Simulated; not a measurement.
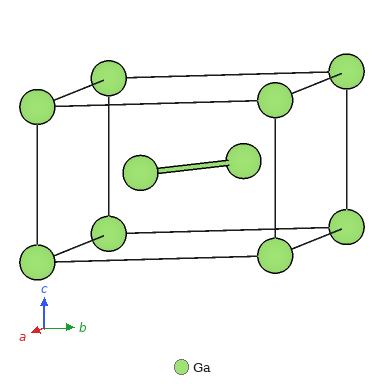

System: Ga, space group P6/mmm (No. 191). The picture shows the conventional cell.

The given structure:
```
CELL_PARAMETERS angstrom
4.76515 0.00000 0.00000
-2.38257 4.12674 0.00000
0.00000 0.00000 3.05960
ATOMIC_POSITIONS crystal
Ga 0.00000 0.00000 0.00000
Ga 0.33333 0.66667 0.50000
Ga 0.66667 0.33333 0.50000
```

Input of one of the runs behind the figure:
```
crystal:
  lattice:
    - [4.7007463317, 0.0, 0.0]
    - [-2.3503731659, 4.07096574, 0.0]
    - [0.0, 0.0, 3.0182442898]
  atoms:
    - { symbol: Ga, position: [0.0, 0.0, 0.0] }
    - { symbol: Ga, position: [0.3333333333, 0.6666666667, 0.5] }
    - { symbol: Ga, position: [0.6666666667, 0.3333333333, 0.5] }
hamiltonian:
  xc: rpbe
  pseudopotentials:
    kind: paw
    paw:
      Ga: "pseudopotentials/Ga.paw"
basis:
  ecutwfc: 420
  fft_grid_basis: typed
kpoints:
  mp_grid: { grid: [9, 9, 12], shift: [0, 0, 0] }
magnetization:
  spin_polarized: false
scf:
  occupations: { method: fermi_dirac, width: 0.1 }
  lower_state_search: "off"
output:
  stress: true
  write_density: true
  write_potential: true
  elf: true
  volumetric_format: npy
```

Computed with an electronic-structure code: plane-wave DFT, scalar-relativistic PAW made under PBE with cores redone for the functional, no dispersion; the given relaxed cell is scaled uniformly, energy at zero smearing counts from the unscaled cell, pressure at the given Fermi-Dirac smearing is positive in compression. Level: RPBE, no spin polarisation.

```json
{"setting": "wave cutoff", "value": "420 eV"}
{"setting": "smearing width", "value": "0.1 eV"}
{"setting": "k mesh", "value": "9×9×12"}
```

V(given) is 20.06 Å³/atom.

Predict the energy change per atom and pressure against V/V(given). The V/V(given) takes the values 0.88, 0.92, 0.96, 1.00, 1.04, 1.08, 1.12.

A third-order Birch–Murnaghan fit gives V0 = 20.12 Å³/atom, B0 = 40.5 GPa and B′ = 5.0. The energy change per atom is 49.78 meV at V/V(given) 0.88 and 27.66 meV at 1.12; the lowest computed point is at V/V(given) 1.00 (0.00 meV), in a single well. The pressure falls from 7.42 GPa at V/V(given) 0.88 to −3.36 GPa at 1.12, and changes sign near 1.00.

```csv
V/V(given),energy change per atom (meV),pressure (GPa)
0.88,49.78,7.42
0.92,20.78,4.39
0.96,5.13,2.02
1.00,0.00,0.15
1.04,3.19,-1.31
1.08,12.86,-2.46
1.12,27.66,-3.36
```

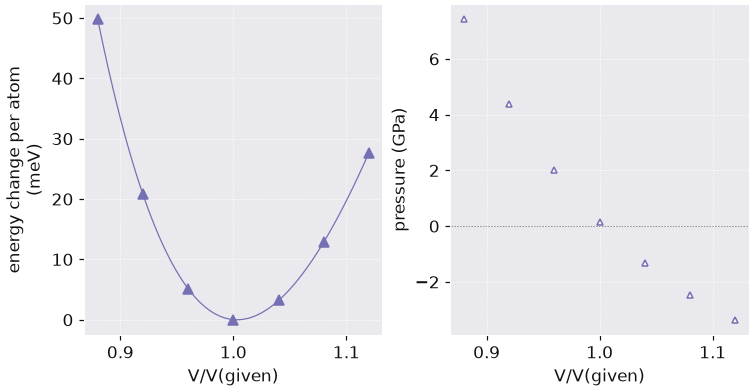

Time and hardware: 7 timed runs behind this (RPBE equation of state; inputs of 3 atoms) needed 2.1 to 3.1 s of wall time each (median 2.5 s), on 2 threads of Intel Xeon Platinum 8375C (Ice Lake). The hosts were shared, so the times are rough. The program was a development build.
